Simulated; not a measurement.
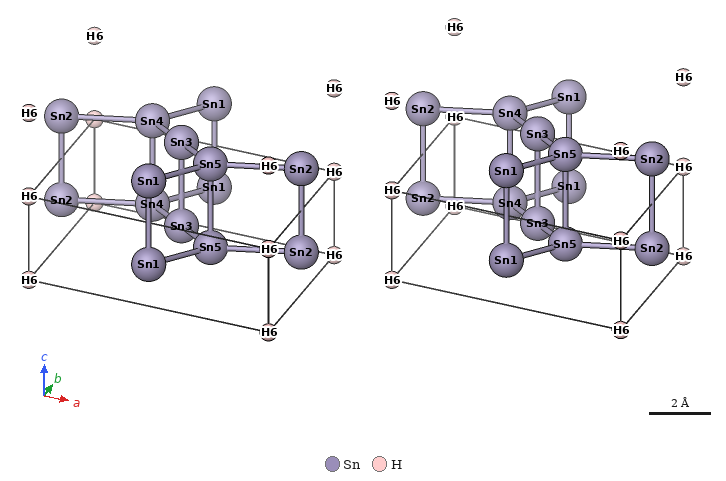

Two geometries of crystalline Sn5H (a generated structure, set up in P6/mmm) (coarse preliminary run), drawn at one scale. One is the start of a relaxation, the other its converged end. The picture is a ball-and-stick view of the cell of the calculation, repeated 1 × 1 × 2 with one cell outlined, seen slightly off an axis.

The calculation used an electronic-structure code, DFT PBE, scalar-relativistic, plane waves, PAW. (plane-wave cutoff 420 eV; k-point mesh 3 × 3 × 6; occupations gaussian; smearing width 0.1 eV; no spin polarisation; cell and atoms relaxed; force threshold 0.04 eV/Å; at most 70 steps)

Which of the two is the end point?

The right one is the relaxed one. The energy falls by 0.367 eV per cell of the calculation in 3 accepted moves (4 points after the start). All forces vanish by symmetry, so only the cell relaxes. The pressure goes from 0.62 to −0.09 GPa. At 1 point the geometry stayed and the basis and grid were re-selected for the new cell (energy shift of less than 0.05 meV per cell of the calculation at most each time). No atom moves by more than 0.005 Å relative to the cell. The volume changes by −2.1 %, with a = b 10.628 → 10.151 Å (−4.5 %), c 2.846 → 3.053 Å (+7.3 %). Near-neighbour distances that change, for instance: Sn1–Sn1 2.846 → 3.053 Å, Sn1–Sn4 3.068 → 2.930 Å. The space group stays P6/mmm (No. 191).

Limits of the set-up: without a dispersion correction the spacing of layers or molecules that only dispersion holds together is unreliable.

The PBE cell relaxation behind this (6 atoms in its input) needed 1.9 min of wall time on one thread of AMD EPYC (Zen 3), with a peak memory of 0.55 GiB. Command: `dft run input.yaml --threads 1 --pin off --max-ram 2560MiB --backend cpu --events-out ev --progress --plain --runs-dir out`. The host was shared, so the time is rough. The program was a development build.
